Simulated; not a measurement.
System: Se.

Computed with an electronic-structure code: a formula put on the sites of a structure type, uncorrected energy per atom over the elements' standard states (H N O F Cl as gases), plane-wave PAW DFT, cell and atoms relaxed at 0 K and 0 GPa, spin start parallel or as listed, metals to 4 meV/atom. Level: PBEsol, no spin polarisation.

```tsv
setting	value
wave cutoff	420 eV
```

The names give the starting types; a cell can relax into another structure.

What does the calculation give for the energy above the element's standard state of each starting structure type? The cases: dhcp; lonsdaleite type; black phosphorus type; alpha-gallium type.

The same space group, volume and energy are reached by black phosphorus type and alpha-gallium type (No. 64). The lowest are black phosphorus type and alpha-gallium type, which are equal within what the calculation resolves; the next, dhcp, is 0.105 eV/atom higher.

| starting structure type | energy above the element's standard state (eV/atom) | volume per atom (Å³) | final space group number |
| --- | --- | --- | --- |
| dhcp | 0.218 | 21.38 | 194 |
| lonsdaleite type | 0.366 | 36.47 | 194 |
| black phosphorus type | 0.113 | 23.49 | 64 |
| alpha-gallium type | 0.113 | 23.48 | 64 |

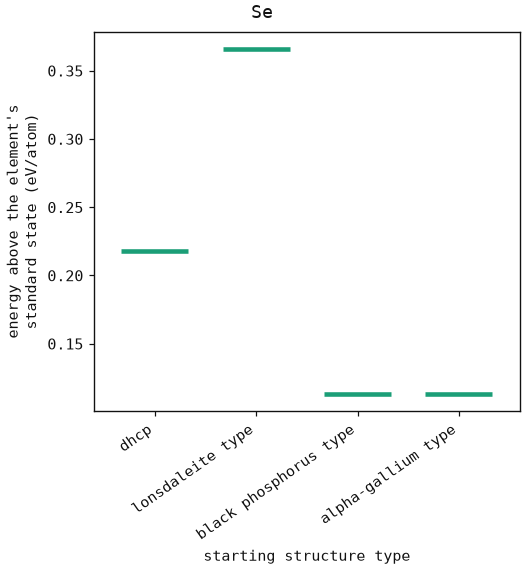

Keep in mind: weakly bound, no dispersion correction.

Cost: 4 timed runs behind this (PBEsol cell relaxation; inputs of 4 atoms) needed 70 s to 4.6 min of wall time each, on one thread (processor not recorded). The program was a development build.
